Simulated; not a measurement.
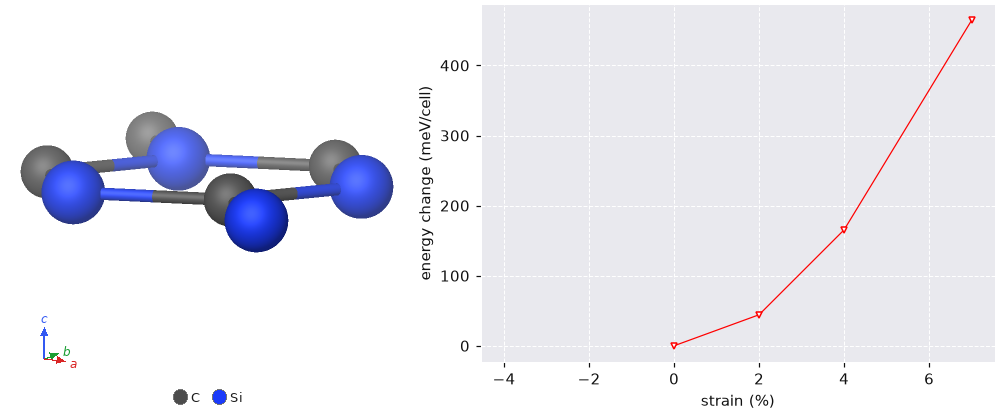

The figure shows the energy change against strain for SiC (a slab or sheet, periodic in two directions). The slab (repeated in the plane, vacuum cut away) is drawn beside the plot.

Starting cell:
```yaml
crystal:
  lattice:
    - [3.09121, 0.00000, 0.00000]
    - [-1.54561, 2.67707, 0.00000]
    - [0.00000, 0.00000, 28.00000]
  atoms:
    - { symbol: C, position: [0.33333, 0.66667, 0.50000] }
    - { symbol: Si, position: [0.66667, 0.33333, 0.50000] }
```

Method: a free-standing sheet under strain in its plane, atoms relaxed at each strain, energy counts from the given unstrained cell, the sheet is isolated along c, plane waves with PAW datasets, Γ-centred k mesh. Level: PBE with D3(BJ), no spin polarisation.

wave cutoff 420 eV; k mesh 9×9×1; occupations Gaussian; smearing width 0.02 eV; boundary isolated; strain kind biaxial.

The points at strain −4 % and −2 % are left out of the plot. What values does the calculation give there?

| strain (%) | energy change (meV/cell) |
| --- | --- |
| −4 | 216 |
| −2 | 51 |

Keep in mind: odd k mesh can miss points on the zone edge; structure snapped to symmetry.

Wall times with 2 atoms in the input: PBE+D3(BJ) relaxation (5 runs), 7.3 to 8 s each; PBE+D3(BJ) cell relaxation, 9.1 s. They ran on one thread (processor not recorded). The times give a sense of scale, and aren't a controlled comparison. The program was a development build.
